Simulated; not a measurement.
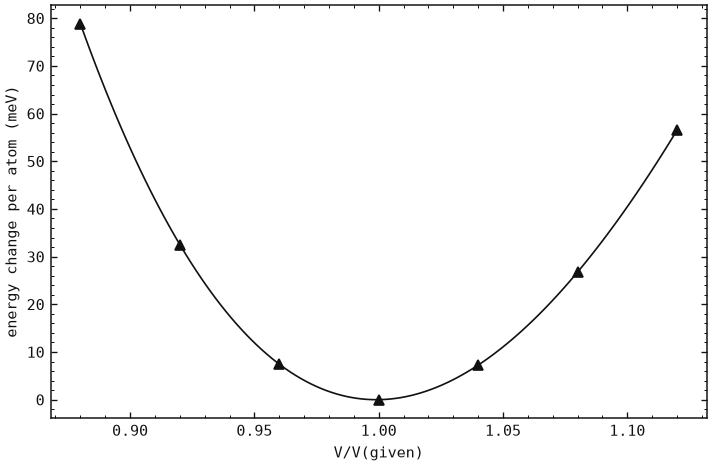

Plotted: energy change per atom against V/V(given).

Calculation: plane-wave DFT, scalar-relativistic PAW made under PBE with cores redone for the functional, no dispersion; the given relaxed cell is scaled uniformly, energy at zero smearing counts from the unscaled cell, pressure at the given Fermi-Dirac smearing is positive in compression. Level: PBE, no spin polarisation.

For which of these solids was it computed?
A. B, Fd-3m (No. 227), 8.3 Å³/atom
B. Re, Fm-3m (No. 225), 15.0 Å³/atom
C. Pd, Im-3m (No. 229), 15.5 Å³/atom

Answer. A, B: energy change per atom from 0.00 meV to 78.88 meV, V0 8.311 Å³/atom, B0 177 GPa. The others give: Pd, energy change per atom from 0 meV to 143 meV, V0 15.44 Å³/atom, B0 164 GPa; Re, energy change per atom from 0 meV to 305 meV, V0 15 Å³/atom, B0 362 GPa.

Run times: 21 timed runs behind this (PBE equation of state) took 4.1 to 6.8 s of wall time each (median 5.2 s), on one thread (processor not recorded). The program was a development build.
